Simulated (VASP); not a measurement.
# A series of single points on CuO

System: CuO (F-43m, 2 atoms in the cell).
Method: Kohn-Sham DFT of a periodic cell, r2SCAN, VASP PAW PBE potentials, recommended, no spin polarisation (VASP 6.6.1).

The 7 runs differ only in the geometry, by an even scaling of the cell at fixed fractional positions. The structure was built on a prototype by a generator; it need not be a known phase.

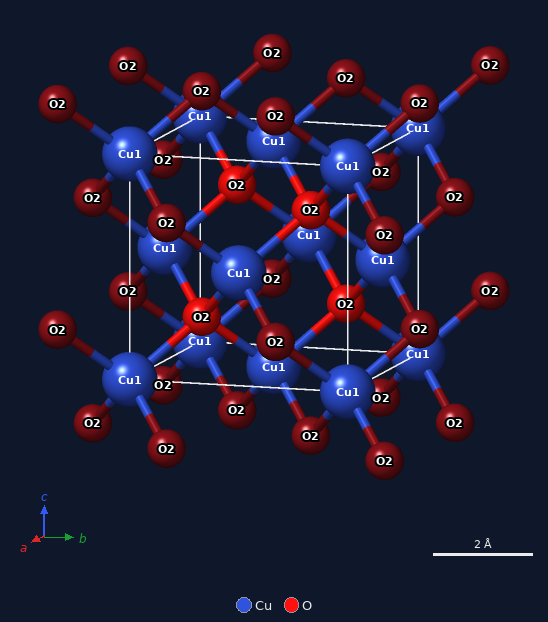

Figure 1. The structure of run 4 (ball-and-stick view of the cell 4 times as large as that of the calculation, set on its symmetry axes, seen slightly off an axis; neighbours outside the cell are drawn fainter; atoms are numbered from 1 in the order of the input).

## INCAR of run 4
```
SYSTEM = CuO
  PREC = Accurate
  ENCUT = 520
  EDIFF = 1E-6
  ISMEAR = -1
  SIGMA = 0.05
  LREAL = .False.
  LASPH = .True.
  NELM = 60
  ALGO = Normal
  ISIF = 2
  LWAVE = .False.
  LCHARG = .False.
  METAGGA = R2SCAN
  LMIXTAU = .True.
```

## KPOINTS of run 4
```
Automatic mesh
0
Gamma
  10 10 10
  0 0 0
```

## POSCAR of run 4
```
CuO
1.0
    0.0000000000      2.3272527300      2.3272527300
    2.3272527300      0.0000000000      2.3272527300
    2.3272527300      2.3272527300      0.0000000000
Cu O
1 1
Direct
    0.0000000000      0.0000000000      0.0000000000
    0.2500000000      0.2500000000      0.2500000000
```

Command:
```bash
cat potpaw_PBE.64/Cu/POTCAR potpaw_PBE.64/O/POTCAR > POTCAR
mpirun -np 1 vasp_std > vasp.out
```

Run 6 has the same physical settings and fractional positions; its lattice vectors (Å) are:
```
   0.000000    2.357878    2.357878
   2.357878    0.000000    2.357878
   2.357878    2.357878    0.000000
```

## Results, with one run withheld

| run | volume per atom (Å³) | free energy per atom, from the lowest run given (meV) | pressure (GPa) |
| --- | --- | --- | --- |
| 1 | 11.848 | 0.00 | −8.20 |
| 2 | 12.100 | 14.39 | −10.51 |
| 3 | 12.353 | 32.31 | −12.61 |
| 4 | 12.605 | 53.34 | −14.48 |
| 5 | 12.857 | 76.79 | −16.03 |
| 6 | 13.109 | ? | ? |
| 7 | 13.361 | 130.99 | −18.69 |

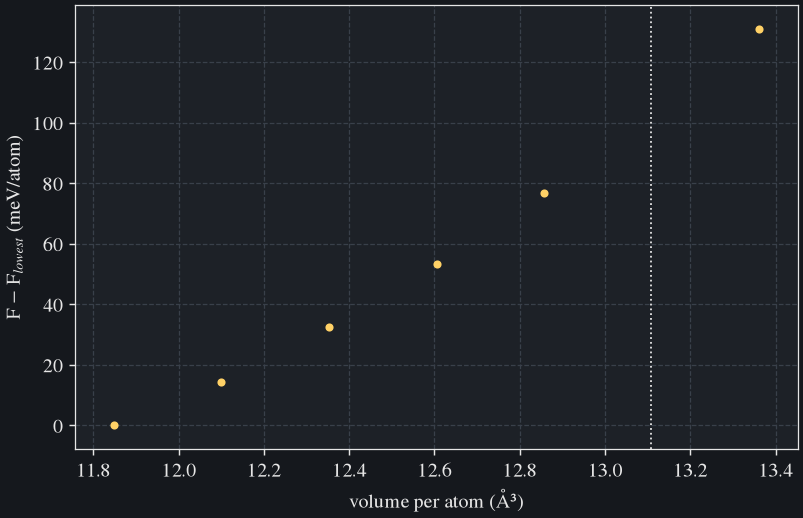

Figure 2. Free energy per atom of the runs given; the dotted line marks run 6.

Estimate the energy of run 6 from the others.

A cubic polynomial in V^(−2/3) (the Birch–Murnaghan form), fitted to the 6 runs given, misses them by at most 0.09 meV per atom. With x = V^(−2/3) − 0.18562 Å⁻², it reads F = 44.558 − 8504 x + 2.8474e+05 x² + 2.0394e+05 x³ (meV per atom). At run 6 it gives 102.86 meV per atom, and the run itself gives 102.84. The slope of the fit gives a pressure −dF/dV of −17.23 GPa there, and the run prints −17.44 GPa. The two needn't agree exactly: the fit is approximate, and the printed stress carries an error of its own. The fit has no minimum inside this range.

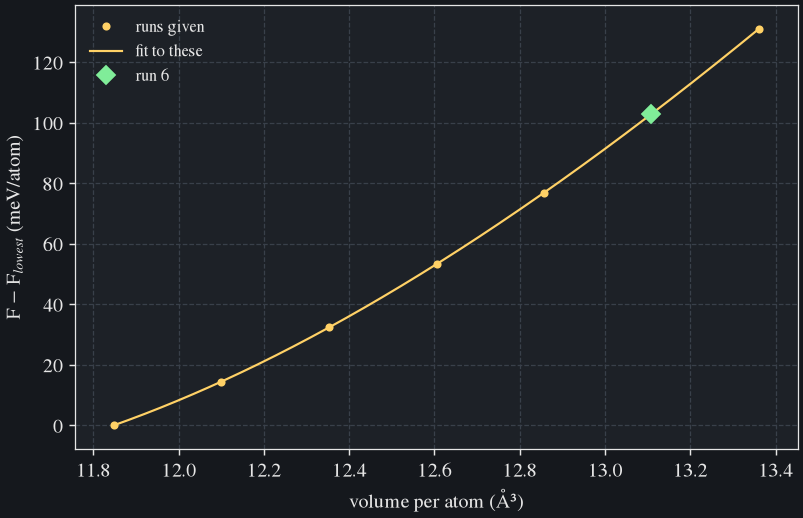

Figure 3. The fit and the withheld run.

## OSZICAR and lines of OUTCAR (run 6)
```
N       E                     dE             d eps       ncg     rms          rms(c)
DAV:   1     0.107616151695E+03    0.10762E+03   -0.87894E+03  1136   0.199E+03
DAV:   2    -0.125044022275E+02   -0.12012E+03   -0.11047E+03  1164   0.344E+02
DAV:   3    -0.244774752050E+02   -0.11973E+02   -0.11256E+02  1420   0.120E+02
DAV:   4    -0.247586433391E+02   -0.28117E+00   -0.27997E+00  1256   0.185E+01
DAV:   5    -0.247645251983E+02   -0.58819E-02   -0.58808E-02  1408   0.269E+00    0.118E+01
DAV:   6    -0.198518994966E+02    0.49126E+01   -0.36235E+01  1144   0.177E+02    0.108E+01
DAV:   7    -0.175169234885E+02    0.23350E+01   -0.95415E+00  1324   0.120E+02    0.147E+00
DAV:   8    -0.176655223296E+02   -0.14860E+00   -0.61032E-01  1556   0.126E+01    0.897E-01
DAV:   9    -0.176349165307E+02    0.30606E-01   -0.15562E-01  1528   0.117E+01    0.650E-01
DAV:  10    -0.176432497044E+02   -0.83332E-02   -0.68659E-02  1380   0.583E+00    0.121E-01
DAV:  11    -0.176437669913E+02   -0.51729E-03   -0.17149E-03  1532   0.779E-01    0.365E-02
DAV:  12    -0.176427176325E+02    0.10494E-02   -0.10297E-03  1128   0.468E-01    0.611E-02
DAV:  13    -0.176440310875E+02   -0.13135E-02   -0.66630E-04  1152   0.305E-01    0.131E-02
DAV:  14    -0.176440304093E+02    0.67813E-06   -0.45663E-05  1432   0.810E-02    0.517E-03
DAV:  15    -0.176440404563E+02   -0.10047E-04   -0.16787E-06  1160   0.191E-02    0.268E-03
DAV:  16    -0.176440449499E+02   -0.44936E-05   -0.45106E-07  1192   0.968E-03    0.995E-04
DAV:  17    -0.176440449976E+02   -0.47672E-07   -0.37706E-07  1228   0.120E-02
   1 F= -.17644045E+02 E0= -.17631978E+02  d E =-.241345E-01
[... from OUTCAR:]
  free energy    TOTEN  =       -17.64404500 eV
  energy without entropy =      -17.61991052  energy(sigma->0) =      -17.63197776
 E-fermi :   2.3727     XC(G=0): -11.0072     alpha+bet : -8.9034
  free  energy   TOTEN  =       -17.6440449976 eV
  energy  without entropy=      -17.6199105177  energy(sigma->0) =      -17.63197776
```

Notes: The run has no spin polarisation, so a magnetic state may lie lower.

Wall-clock times with 2 atoms in the input: r2SCAN single point, 28 s; r2SCAN equation of state (6 runs), 26 to 58 s each. They ran on one MPI rank of Intel Xeon Platinum 8488C (Sapphire Rapids). Each time covers all that its run computed. The hosts were shared with other jobs, which can slow a run.
